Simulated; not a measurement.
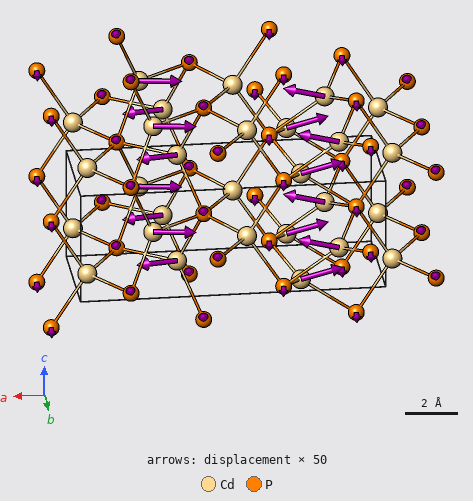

A relaxation of crystalline Cd3P2 (a generated structure, set up in Aea2). The starting structure is drawn; purple arrows show the displacements (the part carried along by the change of the cell is left out), magnified 50 times.

A ball-and-stick model of the cell of the calculation, repeated 1 × 2 × 2 with one cell outlined, seen from a free direction.

Computed with DFT PBE, scalar-relativistic, plane waves, PAW.

Input
```yaml
crystal:
  lattice:
    - [12.0494245967, 0.0, 0.0]
    - [0.0, 3.1940144061, 3.1857385694]
    - [0.0, -3.1940144061, 3.1857385694]
  atoms:
    - { symbol: Cd, position: [0.5, 0.9676085186, 0.9676085186] }
    - { symbol: Cd, position: [0.1992836495, 0.9864570252, 0.8233541831] }
    - { symbol: Cd, position: [0.6992836495, 0.3233541831, 0.4864570252] }
    - { symbol: Cd, position: [0.0, 0.4676085186, 0.4676085186] }
    - { symbol: Cd, position: [0.3007163505, 0.4864570252, 0.3233541831] }
    - { symbol: Cd, position: [0.8007163505, 0.8233541831, 0.9864570252] }
    - { symbol: P, position: [0.3807671545, 0.9872192469, 0.4835255147] }
    - { symbol: P, position: [0.8807671545, 0.9835255147, 0.4872192469] }
    - { symbol: P, position: [0.6192328455, 0.4835255147, 0.9872192469] }
    - { symbol: P, position: [0.1192328455, 0.4872192469, 0.9835255147] }
basis:
  ecutwfc: 420
kpoints:
  mp_grid: { grid: [4, 8, 8] }
hamiltonian:
  xc: pbe
scf:
  occupations: { method: gaussian, width: 0.1 }
output:
  forces: true
  stress: true
  eigenvalues: true
relax:
  adjacent_minimum: "off"
  f_tol: 0.01
  max_steps: 80
  cell: { stress_tol: 0.05 }
```

Launched with:
```bash
dft run input.yaml --threads 1 --pin off --max-ram 2048MiB --backend cpu --events-out ev --progress --plain --runs-dir out
```

### Which element moves most?

Cadmium: up to 0.035 Å, against 0.009 Å for phosphorus.

### Describe the change and its energy.

The energy falls by 12.1 meV per cell of the calculation in 3 accepted moves (4 points after the start). The largest force component goes from 0.014 to 0.005 eV/Å. The pressure goes from −0.23 to 0.00 GPa. The SCF was repeated once at an unchanged geometry on a basis and grid sized afresh for the cell, which shifted the energy by 0.1 meV per cell of the calculation at most. The largest moves relative to the cell, 0.035 Å, are those of Cd2, Cd3, Cd5 and Cd6. Cd2 goes along [1 0 1]. Largest moves by element: Cd 0.035 Å, P 0.009 Å. The drawn cell changes as follows: a 12.049 → 12.277 Å (+1.9 %), b = c 4.511 → 4.467 Å (−1.0 %); the volume changes by −0.1 %. Some distances before and after: Cd1–P7 2.736 → 2.728 Å, Cd2–P7 2.671 → 2.679 Å, Cd2–P10 2.559 → 2.552 Å. The space group stays Aea2 (No. 41).

Run time: the PBE cell relaxation behind this (10 atoms in its input) took 4.9 min of wall time on one thread of Intel Xeon 6975P-C (Granite Rapids), with a peak memory of 1.1 GiB. The host was shared, and the program was a development build.
